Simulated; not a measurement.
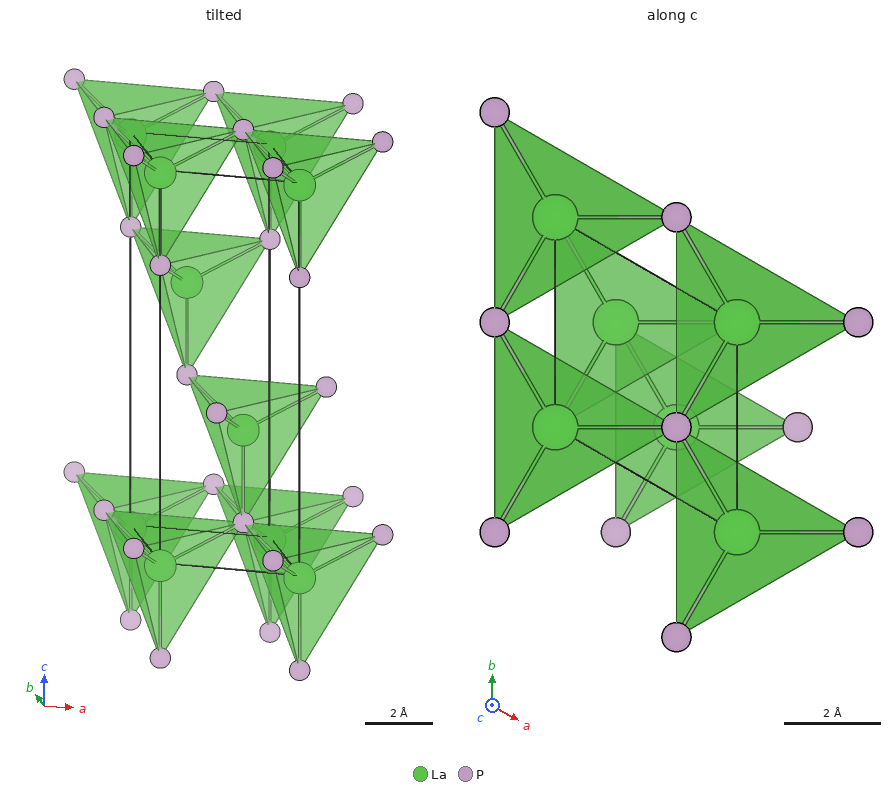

The structure above is drawn in polyhedral style and viewed slightly off an axis and along the c axis. Atoms at the boundary of the conventional unit cell (the box) are drawn once for each face, edge or corner they touch. Some atoms of the next cells are drawn as well.

LaP, space group R3m (No. 160), a = 4.413 Å, b = 4.413 Å, c = 12.251 Å, α = 90.00°, β = 90.00°, γ = 120.00°. The structure was taken from a structure type filled with these elements by a generator (whether the compound takes this form wasn't checked). The cell was then strained or its atoms displaced on purpose. A calculation with the program used it as input.

This one geometry was computed with an electronic-structure code (DFT, plane waves, PAW) at three levels of theory: PBE, HSE06 and r2SCAN. It was relaxed with r2SCAN and then strained.

> How does the band gap change with the level of theory?

PBE: a gap of 1.42 eV, indirect; r2SCAN: a gap of 1.63 eV, indirect; HSE06: a gap of 1.98 eV, indirect.

> Collect the results in a table.

| level | cutoff (eV) | k-mesh of the run's cell | gap (eV) | pressure (GPa) |
| --- | --- | --- | --- | --- |
| PBE | 420 | 6×6×6 | 1.42 | 2.0 |
| HSE06 | 420 | 4×4×4 | 1.98 | 2.0 |
| r2SCAN | 500 | 6×6×6 | 1.63 | 2.3 |

Gaps are taken on the k-mesh or band path of each run.

Wall time of the runs with 2 atoms in the input: PBE single point, 1.4 s; r2SCAN single point, 3.4 s; HSE06 single point, 23 s. They ran on 4 threads (processor not recorded). The times give a sense of scale, and aren't a controlled comparison. The program was a development build.
